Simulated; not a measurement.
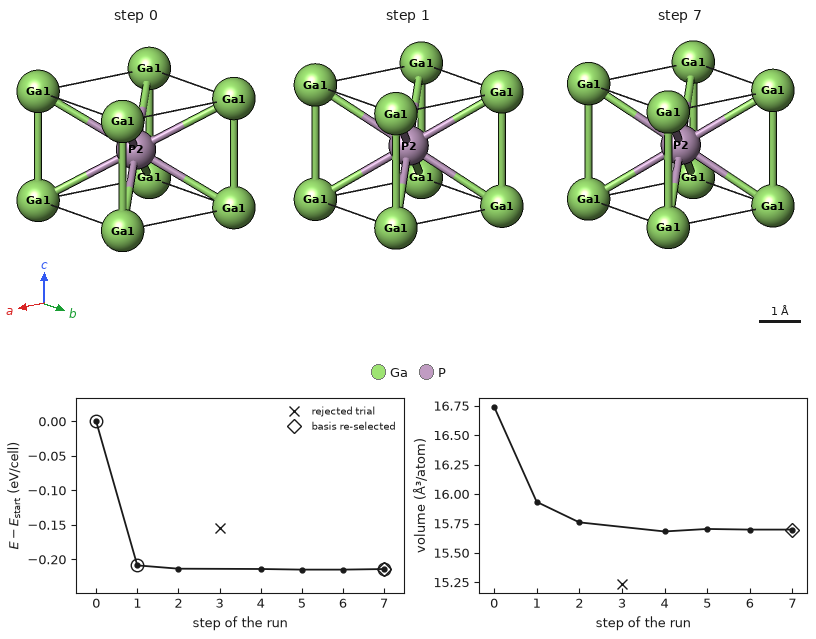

Frames of a relaxation of a crystal of GaP (a generated structure, set up in P4/mmm), marked on the history of the run. The picture is a ball-and-stick view of the cell of the calculation, seen from a free direction.

The run lets cell and atoms move.

All numbers below come from an electronic-structure code, Kohn-Sham DFT of a periodic cell, HSEsol, built-in PAW.

The input:
```yaml
crystal:
  lattice:
    - [3.45666, 0.0, 0.0]
    - [0.0, 3.45666, 0.0]
    - [0.0, 0.0, 2.80256]
  atoms:
    - { symbol: Ga, position: [0.0, 0.0, 0.0] }
    - { symbol: P, position: [0.5, 0.5, 0.5] }
hamiltonian:
  xc:
    exchange: hjs_pbesol
    correlation: pbesol
    exx: { coeff: 0.25, omega: 0.207 }
  pseudopotentials: { kind: paw }
kpoints:
  mp_grid: { grid: [4, 4, 5] }
scf:
  occupations: { method: fermi_dirac, width: 0.05 }
output:
  forces: true
  stress: true
  eigenvalues: true
relax:
  f_tol: 0.01
  max_steps: 40
  cell: { stress_tol: 0.05 }
```

Describe the path.

Over 5 accepted moves (7 points after the start) the energy falls by 0.214 eV per cell of the calculation. All forces vanish by symmetry, so only the cell relaxes. Pressure: −3.31 GPa at the start and −0.01 GPa at the end. The line search rejected the trial step at point 3 of the run, counted from 0. At 1 point the geometry stayed and the basis and grid were re-selected for the new cell (energy shift of 0.8 meV per cell of the calculation at most each time). No atom moves by more than 0.005 Å relative to the cell. The drawn cell changes as follows: a = b 3.457 → 3.254 Å (−5.9 %), c 2.803 → 2.966 Å (+5.8 %); the volume changes by −6.2 %. Near-neighbour distances that change, for instance: Ga1–Ga1 2.803 → 2.966 Å, Ga1–P2 2.817 → 2.737 Å. The space group stays P4/mmm (No. 123). Energy changes below include the shifts from bases selected anew. From step 0 to 1: volume −4.8 %, energy −0.209 eV per cell of the calculation. From step 1 to 7: volume −1.5 %, energy −5.3 meV per cell of the calculation.

```
step  E − E(0), meV/atom  pressure, GPa  volume, Å³/atom                      note
   0                0.00          -3.31           16.743                          
   1             -104.26          -0.67           15.934                          
   2             -106.67          -0.25           15.760                          
   3              -76.87           1.54           15.232                  rejected
   4             -106.89           0.04           15.683                          
   5             -107.34          -0.03           15.704                          
   6             -107.34           0.00           15.698                          
   7             -106.92          -0.01           15.698  same geometry, new basis
```

Limits of the set-up: the k-point mesh may be coarse for a cell with partly filled bands.

Timing: the HSEsol cell relaxation behind this (2 atoms in its input) took 50 s of wall time on one NVIDIA H100 GPU, with 2 threads of AMD EPYC 7R13 (Zen 3). The host was shared, so the time is rough. The program was a development build.
